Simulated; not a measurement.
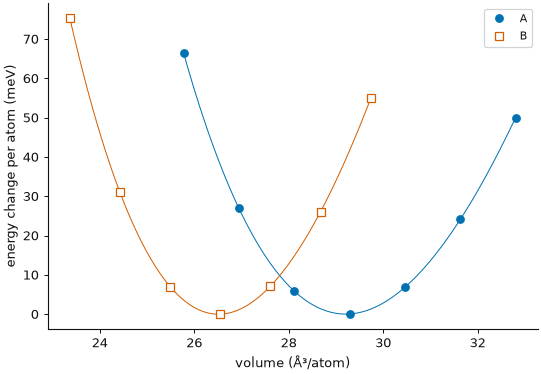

The figure compares two calculations of the energy against volume, each curve from its own zero. The first is for As, space group Fd-3m (No. 227).

The cell holds 2 atoms.

How it was computed, with an electronic-structure code: plane-wave DFT, scalar-relativistic PAW made under PBE with cores redone for the functional, no dispersion; the given relaxed cell is scaled uniformly, energy at zero smearing counts from the unscaled cell, pressure at the given Fermi-Dirac smearing is positive in compression. Level: LDA, no spin polarisation.

wave cutoff 420 eV; smearing width 0.1 eV; k mesh 10×10×10.

In the second, the level changes from LDA to revPBE, each curve being scaled from that level's own relaxed cell.

Question: Which of A and B is the second calculation, and what did the change do?

Answer: A. The equilibrium volume rises from 26.51 to 29.21 Å³/atom (+10 %) and the bulk modulus falls from 53.5 to 43.4 GPa (−19 %). As usual, the local density approximation binds more tightly than this gradient-corrected functional.

V0 and the bulk modulus come from third-order Birch–Murnaghan fits.

Run times: 14 timed runs behind this (inputs of 2 atoms) took 0.57 to 1.8 s of wall time each (median 0.99 s), on 2 threads of Arm Neoverse V1 (where recorded). Some hosts were shared with other jobs. The program was a development build.
